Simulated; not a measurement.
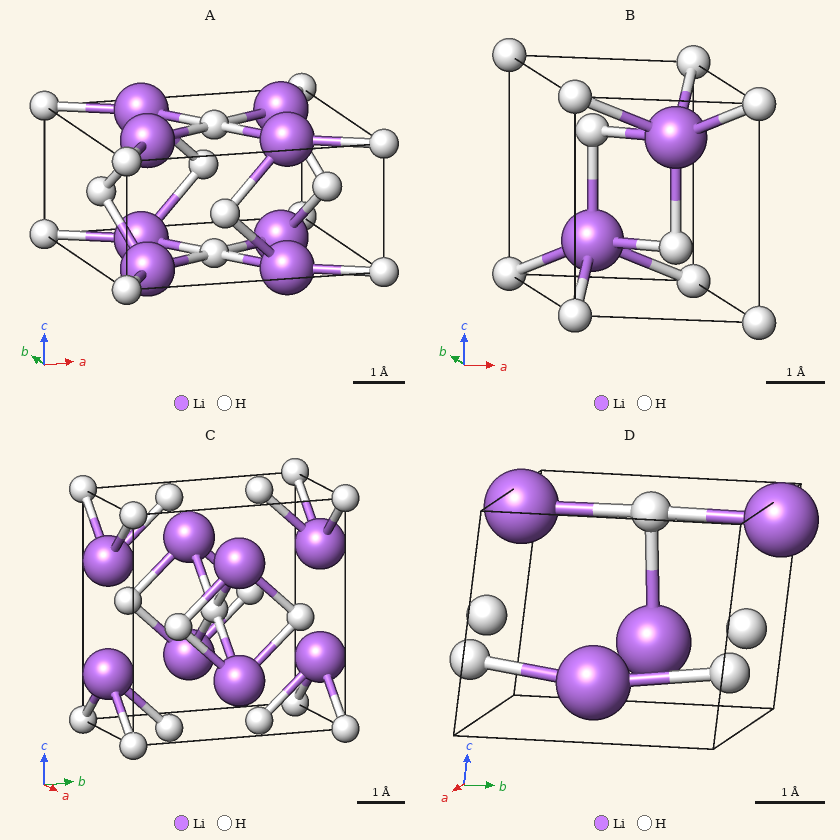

Four structures of Li$_{2}$H$_{3}$, each relaxed to rest (conventional cells in solid outline, small ones repeated, each panel with its own scale). Method: DFT PBE, scalar-relativistic, plane waves, PAW, without spin polarisation.

> What are the structures shown?

A: 10 atoms a cell on a primitive tetragonal lattice, P4/mbm; B: 5 atoms a cell on a primitive hexagonal lattice, P-3m1; C: 10 atoms a cell on a body-centred orthorhombic lattice, Immm; D: 5 atoms a cell on a primitive monoclinic lattice, Pm.

> Which of these is lowest in energy, and how far above it do the others lie?

D, then B (+49 meV/atom), C (+131 meV/atom) and A (+168 meV/atom), energies at zero smearing.

> Collect the results in a table.

| panel | structure | E − E(lowest) (meV/atom) | volume (Å³/atom) | gap (eV) |
| --- | --- | --- | --- | --- |
| D | Pm | 0 | 8.0 | metal |
| B | P-3m1 | 49 | 7.3 | metal |
| C | Immm | 131 | 7.1 | metal |
| A | P4/mbm | 168 | 7.6 | metal |

Some of these may be structure types tried for this composition rather than known phases, and the most stable form need not be among them. Gaps are taken on the k-mesh, the band path or extra points of each run.

Time and hardware: 4 timed runs behind this (PBE cell relaxation; inputs of 5 to 10 atoms) took 7.9 s to 5.1 min of wall time each, on one thread of Arm Neoverse V1 or Arm Neoverse V2. The hosts were shared, so the times are rough. The program was a development build.
